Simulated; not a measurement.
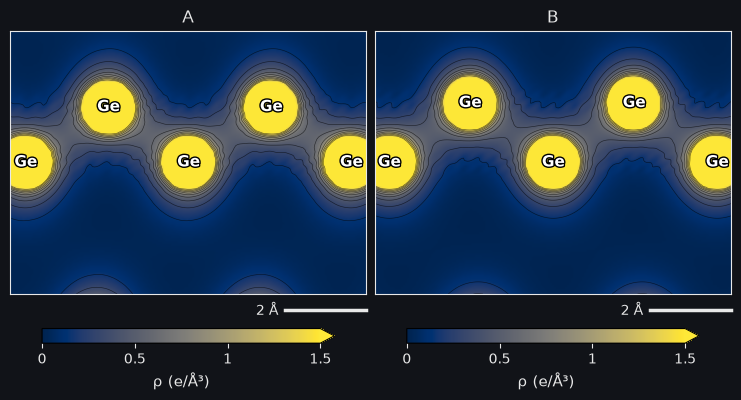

Ge. The valence pseudo-density of two cells that differ in size and shape, on the (011̄) plane of each (indices in the axes of the calculation cell), at one length scale and on one colour scale; one has 21.3 and the other 24.0 Å³ an atom.

The calculation used an electronic-structure code, DFT, r2SCAN, plane waves, PAW.

The larger cell:

```yaml
crystal:
  lattice:
    - [-0.07482, 2.84716, 2.84716]
    - [2.84716, -0.07482, 2.84716]
    - [2.84716, 2.84716, -0.07482]
  atoms:
    - { symbol: Ge, position: [0.99841, 0.99841, 0.99841] }
    - { symbol: Ge, position: [0.25159, 0.25159, 0.25159] }
```

The smaller cell: a = 3.999 Å, b = 3.999 Å, c = 3.999 Å, α = 57.58°, β = 57.58°, γ = 57.58°.

### Which is the denser cell? Describe the effect of the change.

Panel A is the smaller cell, by 11 % in volume. From the larger cell to the smaller, the shortest Ge–Ge contact goes from 2.46 to 2.39 Å, and the density at its midpoint from 0.51 to 0.57 e/Å³; the pressure goes from −3.0 to 6 GPa.

Of two timed runs behind this (r2SCAN single point; inputs of 2 atoms), the shorter took 2.8 s of wall time and the longer 3 s, on 2 threads of AMD EPYC 7R13 (Zen 3). The hosts were shared with other jobs. The program was a development build.
